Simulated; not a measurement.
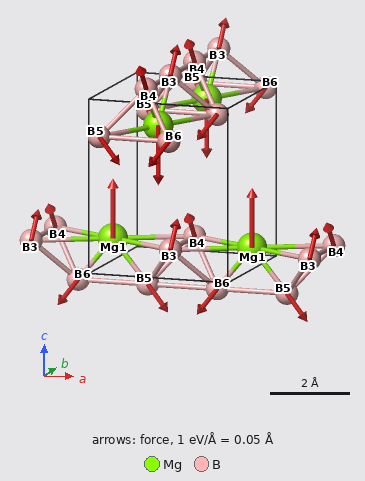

Starting geometry of crystalline MgB₂ (built on the random type) (coarse preliminary run) with the computed forces as red arrows. The picture is a ball-and-stick view of the cell of the calculation, seen slightly off an axis.

Case: random cell with space group P-4m2 (No. 115).

Method: DFT PBE, scalar-relativistic, plane waves, PAW. Set-up: plane-wave cutoff 420 eV; k-point mesh 4 × 4 × 4; occupations gaussian; smearing width 0.1 eV; no spin polarisation; cell and atoms relaxed; force threshold 0.04 eV/Å; at most 70 steps.

### What follows when this structure is relaxed?

It isn't relaxed: the largest force vector, on Mg atoms, is 31.08 eV/Å. The final displacements follow the starting forces only in part (cosine between the two patterns 0.67). The largest moves relative to the cell, 1.35 Å, are those of Mg atoms. Largest moves by element: Mg 1.35 Å, B 0.18 Å. Cell: a = b 3.755 → 3.329 Å (−11.3 %), c 4.526 → 7.004 Å (+54.8 %). Volume +21.6 %. Some distances before and after: B–Mg 1.468 → 3.037 Å, B–Mg 2.099 → 2.414 Å, B–B 1.878 → 1.645 Å, B–B 1.878 → 1.684 Å. Bond angles that change, for instance: B–Mg–B 179.8° → 100.5°, Mg–B–Mg 126.9° → 87.2°, B–Mg–B 126.9° → 87.2°. The space group stays P-4m2 (No. 115). Over 23 accepted moves (25 points after the start) the energy falls by 23.286 eV per cell of the calculation. Largest force component: 31 eV/Å at the start, 0.0062 eV/Å at the end. The pressure goes from 97.60 to 0.04 GPa. At 2 points the geometry stayed and the basis and grid were re-selected for the new cell (energy shift of 0.270 eV per cell of the calculation at most each time). The run took 87 s on 1 thread of Arm Neoverse V1 (shared host), peak memory 0.33 GiB.

Limits of the set-up: the k-point mesh may be coarse for a cell with partly filled bands.
